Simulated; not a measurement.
# MoS: a changed input and its effect

System: MoS (P6₃/mmc, 4 atoms in the cell).
Method of the first run: DFT PBEsol, scalar-relativistic, plane waves, PAW, spin-polarised.

The structure was built on a prototype by a generator; it need not be a known phase. Text and figures count atoms from 1; the logs count them from 0 in places.

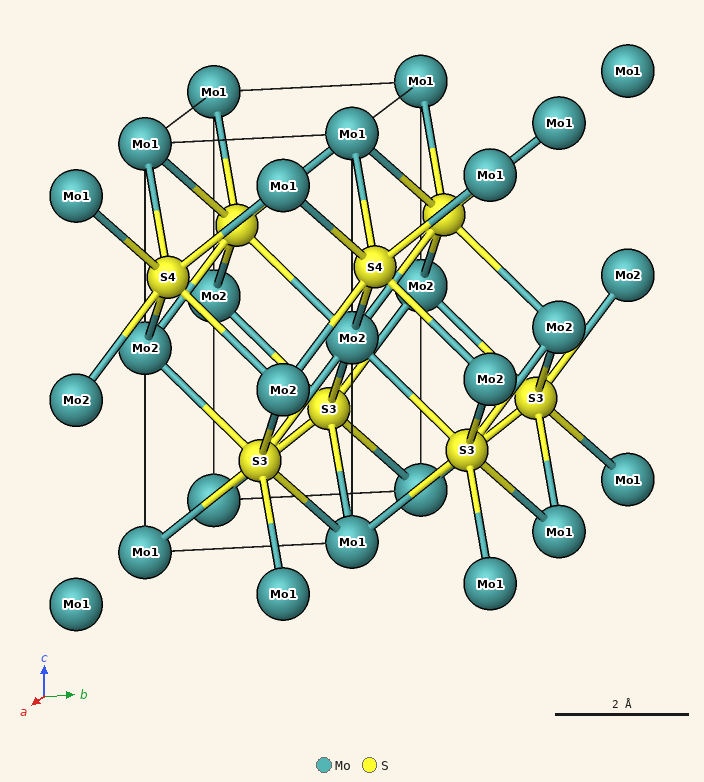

Figure 1. The structure as given in the input (ball-and-stick view of the cell of the calculation, repeated 2 × 2 × 1, seen slightly off an axis; atoms are numbered from 1 in the order of the input). An atom can appear more than once, as a periodic image. Near neighbours in the periodic cell (some may lie outside the picture): Mo has 6 S at 2.44 Å; S has 6 Mo at 2.44 Å.

**Input file, the first run**
```yaml
crystal:
  lattice:
    - [3.190387841, 0.0, 0.0]
    - [-1.5951939205, 2.7629569182, 0.0]
    - [0.0, 0.0, 6.4037196669]
  atoms:
    - { symbol: Mo, position: [0.0, 0.0, 0.0], spin: 2.0 }
    - { symbol: Mo, position: [0.0, 0.0, 0.5], spin: -2.0 }
    - { symbol: S, position: [0.3333333333, 0.6666666667, 0.25] }
    - { symbol: S, position: [0.6666666667, 0.3333333333, 0.75] }
basis:
  ecutwfc: 420
kpoints:
  mp_grid: { grid: [18, 18, 8] }
hamiltonian:
  xc: pbesol
scf:
  occupations: { method: gaussian, width: 0.1 }
  lower_state_search: "off"
output:
  forces: true
  stress: true
  eigenvalues: true
  populations: true
magnetization:
  spin_polarized: true
```

Command:
```bash
dft run input.yaml --threads 1 --pin off --max-ram 2560MiB --backend cpu --events-out ev --progress --plain --runs-dir out
```

Hardware: 1 thread of Intel Xeon @ 2.50GHz (Skylake/Cascade Lake), 189 GiB of memory available, shared host.

**Output, shortened to warnings, some set-up lines, iterations and results (the first run)**
```
WARN: the starting moments were not kept: the SCF closed with an absolute magnetisation of 3.3e-6 μB, where they sum to 4 μB in size (2 sites). That is at most 0.1 of that sum. Measured as dr2_m measures the in/out step, that magnetisation stands 1.5e-12 eV from none, at or under the dr2_threshold of 1.0e-7 eV: it is no larger than a step whose dr2_m would equal this threshold. The system may …
Basis set: ecut = 420 eV, 1113 PW (Γ), exchange–correlation on 48×48×90 points (8 copies of the dense FFT grid, shifted against one another)
Symmetry: 12 space group operations
k-points: 266 of 2592
Initial density: superposition of atomic densities (chi_scale 0.1, normalization cell)
[...]
SCF iter   1: F=—  HF=-11567.343905 eV  |F-HF|=—  |Δ(HF+E_count)|=         —  Δρ=7.60e-2 (↑7.60e-2 ↓7.60e-2)  dr2=5.47e0  dr2_m=2.09e0  M=-0.000 μB ∫|m|=1.301 μB  β_m=0.30  …
SCF iter   2: F=—  HF=-11566.652256 eV  |F-HF|=—  |Δ(HF+E_count)|=   6.92e-1  Δρ=5.38e-2 (↑5.37e-2 ↓5.38e-2)  dr2=1.90e0  dr2_m=1.15e0  M=0.000 μB ∫|m|=1.123 μB  β_m=0.30  …
SCF iter   3: F=—  HF=-11566.331096 eV  |F-HF|=—  |Δ(HF+E_count)|=   3.21e-1  Δρ=3.56e-2 (↑3.56e-2 ↓3.56e-2)  dr2=8.22e-2  dr2_m=6.20e-1  M=-0.000 μB ∫|m|=0.990 μB  β_m=0.30  …
SCF iter   4: F=—  HF=-11566.436615 eV  |F-HF|=—  |Δ(HF+E_count)|=   1.06e-1  Δρ=2.76e-2 (↑2.76e-2 ↓2.76e-2)  dr2=3.27e-2  dr2_m=3.87e-1  M=0.000 μB ∫|m|=0.808 μB  β_m=0.30  …
SCF iter   5: F=—  HF=-11566.498242 eV  |F-HF|=—  |Δ(HF+E_count)|=   6.16e-2  Δρ=2.13e-2 (↑2.13e-2 ↓2.13e-2)  dr2=7.47e-4  dr2_m=2.35e-1  M=0.000 μB ∫|m|=0.674 μB  β_m=0.30  …
[... 6 lines ...]
SCF iter  12: F=—  HF=-11566.631060 eV  |F-HF|=—  |Δ(HF+E_count)|=   5.72e-5  Δρ=9.57e-6 (↑9.51e-6 ↓9.57e-6)  dr2=3.82e-8  dr2_m=4.08e-8  M=0.000 μB ∫|m|=0.000 μB  β_m=0.96  …
SCF iter  13: F=-11566.631060 eV  HF=-11566.631060 eV  |F-HF|=1.19e-8  |Δ(HF+E_count)|=   5.80e-8  Δρ=2.68e-6 (↑2.68e-6 ↓2.67e-6)  dr2=1.47e-8  dr2_m=1.42e-9  M=0.000 μB …
SCF iter  14: F=-11566.631060 eV  HF=-11566.631060 eV  |F-HF|=5.06e-10  |Δ(HF+E_count)|=   1.71e-9  Δρ=7.56e-7 (↑7.56e-7 ↓6.50e-7)  dr2=7.32e-10  dr2_m=1.95e-10  M=0.000 μB …
SCF iter  15: F=-11566.631060 eV  HF=-11566.631060 eV  |F-HF|=1.75e-9  |Δ(HF+E_count)|=  2.87e-10  Δρ=5.42e-7 (↑4.71e-7 ↓5.42e-7)  dr2=1.84e-9  dr2_m=8.85e-12  M=0.000 μB …
SCF 1 converged in 15 iterations: F = -11566.631060 eV  dr2 = 1.84e-9
SCF converged after 15 iterations
Magnetization: 0.0000 μB (20.0000 up, 20.0000 down)
Absolute magnetization: 0.0000 μB (∫|ρ↑−ρ↓|, with the PAW one-centre terms)
Spin contamination: 0.0000 ħ² per cell (⟨S²⟩ above its minimum at these occupations)
Per-site moments (μB) at R_I (Å): [(-7.590148697519297e-7, 1.0066888861632526), (7.649127065140608e-7, 1.0066888861632526), (3.2773175819362036e-9, 1.0066888861632526), (3.2773176812388523e-9, 1.0066888861632526)]
Free energy (F): -11566.631060 eV
Harris-Foulkes:  -11566.631060 eV  (|F-HF|=1.75e-9)
Internal energy: -11566.614191 eV  (E = F + TS)
E sigma→0 (E₀):  -11566.622625 eV
Entropy (-TS):   -0.016868 eV (-4.217 meV/atom)
Fermi energy:    18.233223 eV
--- Per-component energies (eV) ---
  E_band       = -98.517133
  E_kinetic    = 1111.360877
  E_local      = -1983.811110  (includes V_loc(G=0)·N_el)
  E_nonlocal   = 347.552613
  E_hartree    = 683.338394
  E_xc         = -562.080149
  E_vxc        = -638.567065  (∫ρ·V_xc dr)
  E_paw        = -7457.281754  (= ΣΔE_a)
  E_vpaw       = -301.729415  (= ΣTr[D̂ρ^β])
  E_aug_tail   = 0.000083  (compensation charges beyond the density's cutoff)
  E_ewald      = -3706.235641
  E_core_change = 0.542497  (= ΣΔE_core)
  E_smearing   = -0.016868  (= −TS)
  E_closure    = 0.000000  (closes the sum)
  Σ components = -11566.631060   (vs F -11566.631060, Δ=0.00e0)
--- Forces (eV/Å), atoms counted from 1 ---
  atom   1  Mo     0.00000000     0.00000000     0.00000000
  atom   2  Mo     0.00000000    -0.00000000     0.00000000
  atom   3  S     -0.00000000    -0.00000000     0.00000924
  atom   4  S      0.00000000     0.00000000    -0.00000924
  max |Σ_I F_I| component: 1.11e-31 eV/Å
--- Stress (GPa, compression-positive) ---
       -0.000508      -0.000000      -0.000000
       -0.000000      -0.000508      -0.000000
       -0.000000       0.000000       0.001628
  P = ⅓ Tr σ = 0.0002 GPa (0.002 kbar)
--- Löwdin populations: 4 sites ---
  site symbol       q [e]    m [muB]
     0     Mo     13.9483    -0.0000
     1     Mo     13.9483     0.0000
     2      S      5.8657     0.0000
     3      S      5.8657     0.0000
  spilling = 0.009302 (of n_electrons = 40.000000)
```

For the second run the input was changed thus:
```diff
-    - { symbol: Mo, position: [0.0, 0.0, 0.0], spin: 2.0 }
-    - { symbol: Mo, position: [0.0, 0.0, 0.5], spin: -2.0 }
+    - { symbol: Mo, position: [0.0, 0.0, 0.0], spin: 3.5 }
+    - { symbol: Mo, position: [0.0, 0.0, 0.5], spin: 3.5 }
```

What does this change do to the results?

The energy is the same within 0.01 meV per atom. The SCF takes 10 iterations against 15. The irreducible k-points go from 266 to 185. On the same kind of shared host the second run took about 0.49 times as long.

**Output, shortened to warnings, some set-up lines, iterations and results (the second run)**
```
WARN: the starting moments were not kept: the SCF closed with an absolute magnetisation of 4.0e-6 μB, where they sum to 7 μB in size (2 sites). That is at most 0.1 of that sum. Measured as dr2_m measures the in/out step, that magnetisation stands 2.1e-12 eV from none, at or under the dr2_threshold of 1.0e-7 eV: it is no larger than a step whose dr2_m would equal this threshold. The system may …
Basis set: ecut = 420 eV, 1113 PW (Γ), exchange–correlation on 48×48×90 points (8 copies of the dense FFT grid, shifted against one another)
Symmetry: 24 space group operations
k-points: 185 of 2592
Initial density: superposition of atomic densities (chi_scale 0.1, normalization cell)
[...]
SCF iter   1: F=—  HF=-11566.082650 eV  |F-HF|=—  |Δ(HF+E_count)|=         —  Δρ=9.90e-2 (↑9.90e-2 ↓4.78e-2)  dr2=5.23e0  dr2_m=2.28e0  M=2.287 μB ∫|m|=2.390 μB  β_m=0.30  …
SCF iter   2: F=—  HF=-11565.126058 eV  |F-HF|=—  |Δ(HF+E_count)|=   9.57e-1  Δρ=8.17e-2 (↑8.17e-2 ↓5.02e-2)  dr2=1.78e0  dr2_m=2.06e0  M=2.392 μB ∫|m|=2.512 μB  β_m=0.30  …
SCF iter   3: F=—  HF=-11565.500776 eV  |F-HF|=—  |Δ(HF+E_count)|=   3.75e-1  Δρ=6.23e-2 (↑6.23e-2 ↓4.30e-2)  dr2=6.55e-1  dr2_m=1.34e0  M=1.919 μB ∫|m|=2.040 μB  β_m=0.65  …
SCF iter   4: F=—  HF=-11566.546133 eV  |F-HF|=—  |Δ(HF+E_count)|=    1.05e0  Δρ=1.25e-2 (↑1.24e-2 ↓1.25e-2)  dr2=5.14e-3  dr2_m=7.77e-2  M=0.551 μB ∫|m|=0.607 μB  β_m=0.79  …
SCF iter   5: F=—  HF=-11566.627369 eV  |F-HF|=—  |Δ(HF+E_count)|=   8.12e-2  Δρ=2.56e-3 (↑2.47e-3 ↓2.56e-3)  dr2=5.19e-4  dr2_m=3.00e-3  M=0.114 μB ∫|m|=0.127 μB  β_m=0.90  …
SCF iter   6: F=—  HF=-11566.631048 eV  |F-HF|=—  |Δ(HF+E_count)|=   3.68e-3  Δρ=2.94e-4 (↑2.33e-4 ↓2.94e-4)  dr2=4.62e-5  dr2_m=1.56e-5  M=0.001 μB ∫|m|=0.004 μB  β_m=0.95  …
SCF iter   7: F=—  HF=-11566.631058 eV  |F-HF|=—  |Δ(HF+E_count)|=   1.08e-5  Δρ=5.30e-5 (↑4.91e-5 ↓5.30e-5)  dr2=9.83e-7  dr2_m=8.19e-7  M=-0.002 μB ∫|m|=0.002 μB  β_m=0.97  …
SCF iter   8: F=-11566.631060 eV  HF=-11566.631060 eV  |F-HF|=1.92e-9  |Δ(HF+E_count)|=   1.07e-6  Δρ=7.52e-6 (↑7.52e-6 ↓6.72e-6)  dr2=2.47e-8  dr2_m=1.55e-8  M=-0.000 μB …
SCF iter   9: F=-11566.631060 eV  HF=-11566.631060 eV  |F-HF|=1.04e-10  |Δ(HF+E_count)|=   1.67e-8  Δρ=9.02e-7 (↑9.02e-7 ↓8.24e-7)  dr2=4.02e-10  dr2_m=2.28e-10  M=0.000 μB …
SCF iter  10: F=-11566.631060 eV  HF=-11566.631060 eV  |F-HF|=1.27e-11  |Δ(HF+E_count)|=  2.80e-10  Δρ=1.41e-7 (↑1.41e-7 ↓1.16e-7)  dr2=2.32e-11  dr2_m=3.28e-12  M=0.000 μB …
SCF 1 converged in 10 iterations: F = -11566.631060 eV  dr2 = 2.32e-11
SCF converged after 10 iterations
Magnetization: 0.0000 μB (20.0000 up, 20.0000 down)
Absolute magnetization: 0.0000 μB (∫|ρ↑−ρ↓|, with the PAW one-centre terms)
Spin contamination: 0.0000 ħ² per cell (⟨S²⟩ above its minimum at these occupations)
Per-site moments (μB) at R_I (Å): [(1.3487522570700069e-6, 1.0066888861632526), (1.3487522570485801e-6, 1.0066888861632526), (2.0793009244352633e-7, 1.0066888861632526), (2.0793009249895288e-7, 1.0066888861632526)]
Free energy (F): -11566.631060 eV
Harris-Foulkes:  -11566.631060 eV  (|F-HF|=1.27e-11)
Internal energy: -11566.614191 eV  (E = F + TS)
E sigma→0 (E₀):  -11566.622625 eV
Entropy (-TS):   -0.016868 eV (-4.217 meV/atom)
Fermi energy:    18.233223 eV
--- Per-component energies (eV) ---
  E_band       = -98.517105
  E_kinetic    = 1111.360860
  E_local      = -1983.811063  (includes V_loc(G=0)·N_el)
  E_nonlocal   = 347.552600
  E_hartree    = 683.338367
  E_xc         = -562.080147
  E_vxc        = -638.567062  (∫ρ·V_xc dr)
  E_paw        = -7457.281747  (= ΣΔE_a)
  E_vpaw       = -301.729405  (= ΣTr[D̂ρ^β])
  E_aug_tail   = 0.000083  (compensation charges beyond the density's cutoff)
  E_ewald      = -3706.235641
  E_core_change = 0.542497  (= ΣΔE_core)
  E_smearing   = -0.016868  (= −TS)
  E_closure    = -0.000000  (closes the sum)
  Σ components = -11566.631060   (vs F -11566.631060, Δ=0.00e0)
--- Forces (eV/Å), atoms counted from 1 ---
  atom   1  Mo    -0.00000000     0.00000000     0.00000000
  atom   2  Mo    -0.00000000    -0.00000000     0.00000000
  atom   3  S     -0.00000000    -0.00000000     0.00000000
  atom   4  S      0.00000000     0.00000000     0.00000000
  max |Σ_I F_I| component: 5.24e-31 eV/Å
--- Stress (GPa, compression-positive) ---
       -0.000509       0.000000       0.000000
        0.000000      -0.000509       0.000000
        0.000000       0.000000       0.001641
  P = ⅓ Tr σ = 0.0002 GPa (0.002 kbar)
--- Löwdin populations: 4 sites ---
  site symbol       q [e]    m [muB]
     0     Mo     13.9483     0.0000
     1     Mo     13.9483     0.0000
     2      S      5.8657     0.0000
     3      S      5.8657     0.0000
  spilling = 0.009302 (of n_electrons = 40.000000)
```

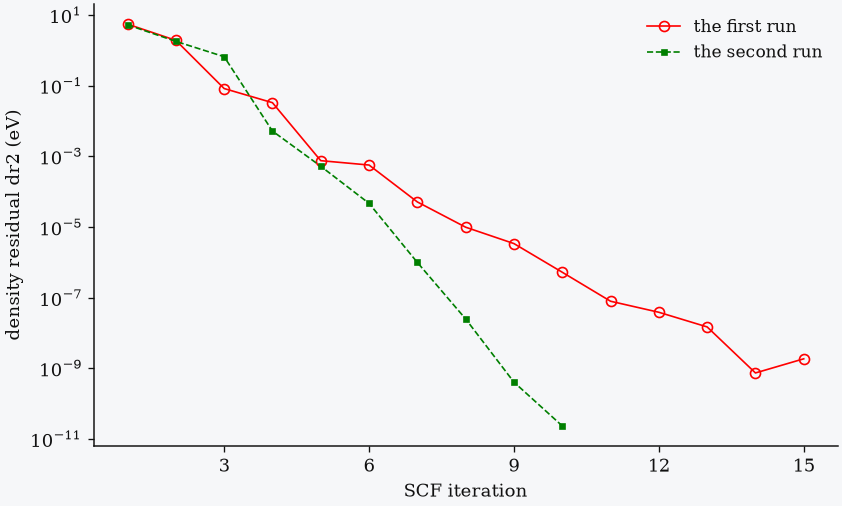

Figure 2. Convergence of the two runs: density residual dr2 against the SCF iteration. The first run takes 15 iterations in all, and the second run takes 10.

**The two runs side by side**

| quantity | the first run | the second run |
| --- | --- | --- |
| outcome | converged | converged |
| free energy per atom (eV) | −2891.6578 | −2891.6578 |
| energy per atom, smearing taken to zero (eV) | −2891.6557 | −2891.6557 |
| gap on the mesh (eV) | 0.00 | 0.00 |
| net moment of the cell (μB) | 0.00 | 0.00 |
| absolute moment of the cell (μB) | 0.00 | 0.00 |
| pressure (GPa) | 0.00 | 0.00 |
| largest force (eV/Å) | 0.000 | 0.000 |
| SCF iterations | 15 | 10 |
| irreducible k-points | 266 | 185 |
| plane waves at Γ | 1113 | 1113 |
| wall time (shared host) | 3 min | 88 s |

For both runs: Warnings: starting moments were lost or changed.
